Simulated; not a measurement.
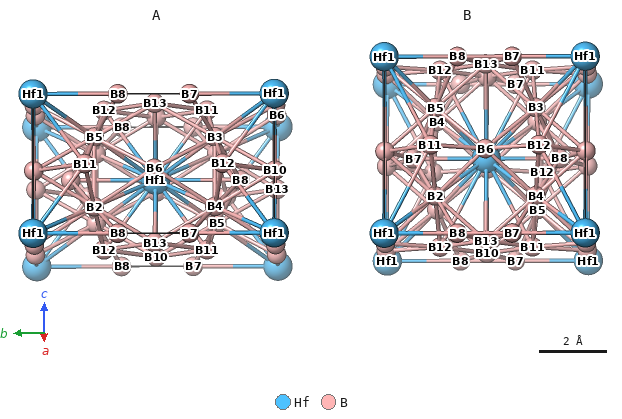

Two geometries of a crystal of HfB$_{12}$ (a generated structure, set up in I4/mmm) (coarse preliminary run), drawn at one scale. One is the start of a relaxation, the other its converged end. The picture is a ball-and-stick view of the conventional cell (2 times the calculation's cell), seen from a free direction. Lengths and directions refer to the drawn axes.

The calculation used DFT PBE, scalar-relativistic, plane waves, PAW. Settings: plane-wave cutoff 420 eV; k-point mesh 6 × 6 × 6; occupations gaussian; smearing width 0.1 eV; no spin polarisation; cell and atoms relaxed; force threshold 0.04 eV/Å; at most 70 steps.

Which one is relaxed?

Structure B is the relaxed one. Over 11 accepted moves (13 points after the start) the energy falls by 548 meV per atom. The largest force component goes from 0.88 to 0.013 eV/Å. The pressure goes from −31.75 to 0.16 GPa. At 2 points the geometry stayed and the basis and grid were re-selected for the new cell (energy shift of 11.2 meV per atom at most each time). The largest moves relative to the cell, 0.097 Å, are those of B atoms. Hf stays in place. The volume changes by −12.0 %, with a = b 7.239 → 6.032 Å (−16.7 %), c 4.223 → 5.351 Å (+26.7 %). Among the contacts that change: B–B 2.112 → 2.676 Å, B–B 2.334 → 1.825 Å, B–B 2.151 → 1.643 Å, B–B 2.335 → 2.795 Å. New near contacts form, among them: B–B (2.15 → 1.64 Å). Bond angles that change, for instance: B–B–B 60.0° → 83.0°, B–B–B 118.0° → 96.6°, Hf–B–B 63.2° → 82.5°. The space group stays I4/mmm (No. 139).

Run time: the PBE cell relaxation behind this (13 atoms in its input) took 2.4 min of wall time on one thread of Intel Xeon at 2.7 GHz, with a peak memory of 0.49 GiB. Launch command: `dft run input.yaml --threads 1 --pin off --max-ram 2560MiB --backend cpu --events-out ev --progress --plain --runs-dir out`. The host was shared with other jobs. The program was a development build.
